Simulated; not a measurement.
System: CdI2-type SnCl₂, space group P-3m1 (No. 164), 3 atoms in the cell, relaxed with r2SCAN+rVV10; a = 4.230 Å, c = 5.734 Å (hexagonal axes). Starting point: PBE, built-in PAW set, no spin polarisation, no spin-orbit coupling, 6×6×2 k mesh, 420 eV cutoff, fixed occupations. Many-body step: G0W0 with empty bands 334, screening cutoff 140 eV and frequency treatment contour deformation.

In PBE the smallest gap over these k points is 2.04 eV, with direct gaps of 2.50 eV at A, 3.49 eV at M and 4.03 eV at H.

What does G0W0 give?

Answer. Over the k points that were corrected, the smallest gap goes from 2.04 eV in PBE (H to A) to 3.26 eV in G0W0 (H to A), a change of +1.22 eV (+59 %). Counted from the valence top, the lowest empty level moves by +1.22 eV at A, +1.32 eV at M and +1.43 eV at H; over the 14 points that were corrected the shifts run from +1.22 to +1.49 eV: a spread of 0.27 eV on a mean of 1.33 eV, so one scissor shift describes this level only roughly. The top filled level also moves against the valence top, by −0.14 eV at Γ. Down to 2.5 eV under the top, the filled levels drop by about 0.05 eV more for each eV of depth, so the valence band is stretched by about 5 %.

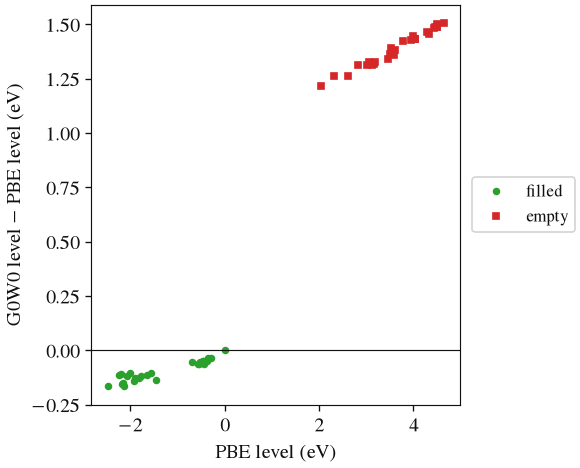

Change of each level from PBE to G0W0 against its PBE energy, both sets counted from their own valence top.

| k point | PBE direct gap (eV) | G0W0 direct gap (eV) |
| --- | --- | --- |
| A | 2.50 | 3.77 |
| M | 3.49 | 4.88 |
| H | 4.03 | 5.46 |

The k mesh is coarse (spacing up to 0.55 Å⁻¹), so the values aren't converged. Spin-orbit coupling is left out, which matters for Sn. The cell was built by a generator and needn't be a form met in nature. Bands, cutoffs and mesh are finite, so these values aren't at the basis limit.

Timing: the run behind this (3 atoms in its input) needed 2.9 min of wall time on 2 threads of Arm Neoverse V2, with a peak memory of 0.73 GiB. The command was `dft run input.yaml --threads 2 --pin off --max-ram 3686MiB --backend cpu --events-out ev --progress --plain --runs-dir out`. The host was shared, and the program was a development build.
